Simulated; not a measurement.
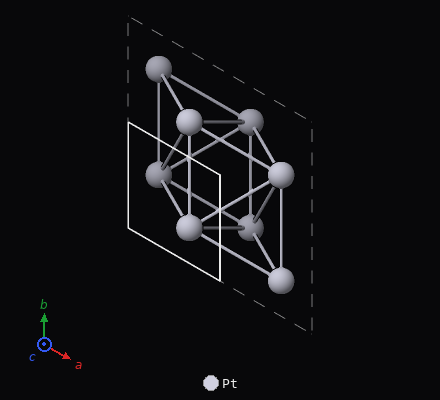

Pt (P6_3/mmc, No. 194): the geometry given to an electronic-structure calculation, possibly off equilibrium; the starting structure was generated, so it need not be a known form of this composition.

```yaml
crystal:
  lattice:
    - [2.81374, 0.00000, 0.00000]
    - [-1.40687, 2.43677, 0.00000]
    - [0.00000, 0.00000, 4.89596]
  atoms:
    - { symbol: Pt, position: [0.33333, 0.66667, 0.25000] }
    - { symbol: Pt, position: [0.66667, 0.33333, 0.75000] }
```

**What will a HAADF-like image along [001] show? Simulated incoherent Z contrast: every atom adds Z^1.7 spread by a probe of 1.06 Å full width; channelling and multiple scattering are left out. The probe carries 25 % of its weight in a tail 2.5 times as wide. Shot noise was added.**

The columns repeat on a hexagonal net with a repeat of 2.81 Å (plane group p6mm). All columns are alike (Pt). The shortest distance between visible columns is 1.62 Å in projection. Along the beam the structure repeats every 4.90 Å (by the cell; the image doesn't show it).

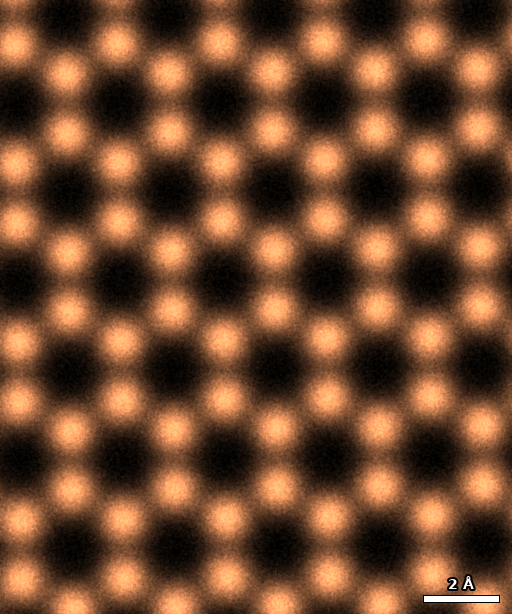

The simulated image.

Time and hardware: the calculation behind this (2 atoms in its input) took 1.9 s of wall time on 2 threads (processor not recorded). The program was a development build.
